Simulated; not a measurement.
Input file:

```
crystal:
  lattice:
    - [0.0, 2.1115012877, 2.1115012877]
    - [2.1115012877, 0.0, 2.1115012877]
    - [2.1115012877, 2.1115012877, 0.0]
  atoms:
    - { symbol: Ta, position: [0.0, 0.0, 0.0] }
hamiltonian:
  xc: hse06
  pseudopotentials:
    kind: paw
    paw:
      Ta: "pseudopotentials/Ta.paw"
basis:
  ecutwfc: 420
  fft_grid_basis: typed
kpoints:
  mp_grid: { grid: [7, 7, 7], shift: [0, 0, 0] }
magnetization:
  spin_polarized: false
scf:
  occupations: { method: fermi_dirac, width: 0.1 }
output:
  write_density: true
  write_potential: true
  elf: true
  volumetric_format: npy
```

Command:

```sh
dft run input.yaml --threads 4 --pin off --max-ram 8192MiB --backend cpu --events-out ev --progress --plain --runs-dir out
```

Below, planes, directions and counts refer to the conventional cell (a = 4.22 Å, b = 4.22 Å, c = 4.22 Å, α = 90.00°, β = 90.00°, γ = 90.00°).

Space group Fm-3m; set up as Ta, fcc; a generated structure, not necessarily the stable one; computed without spin polarisation.

All numbers below come from DFT, HSE06, plane waves (420 eV) with PAW, scalar-relativistic.

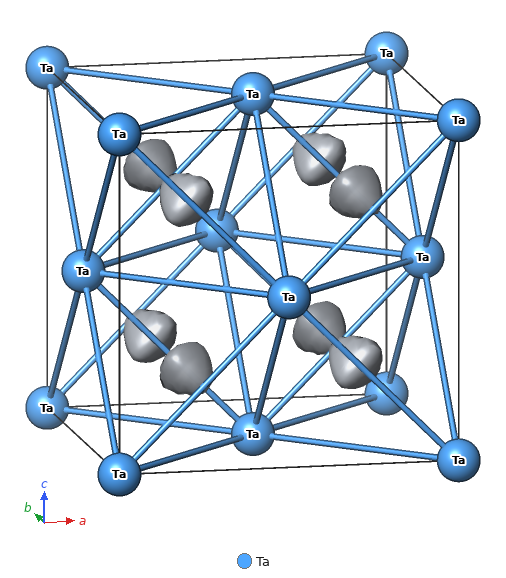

Ta. Isosurface of the electron localisation function at 0.65 (grey), seen at an oblique angle. Core shells and regions of very low density are left out. Sticks mark near contacts.

Core electrons are frozen (PAW), and the valence fields are smoothed inside the atomic spheres.

Q: Identify the bonds, lone pairs and shells in this picture.

A: The surface consists of eight pockets between the atoms, centred on no nucleus (multi-centre or interstitial), counted in one cell of 4 atoms. Regions shared between cells count once. There are no localised bonds or lone pairs at this value.

Values along some short contacts:
Ta–Ta (2.99 Å): the ELF is about 0.30 at the midpoint.

Time and hardware: the run behind this needed 4.1 s of wall time on 4 threads of Arm Neoverse V1, with a peak memory of 0.85 GiB. The host was shared, so the time is rough. The program was a development build.
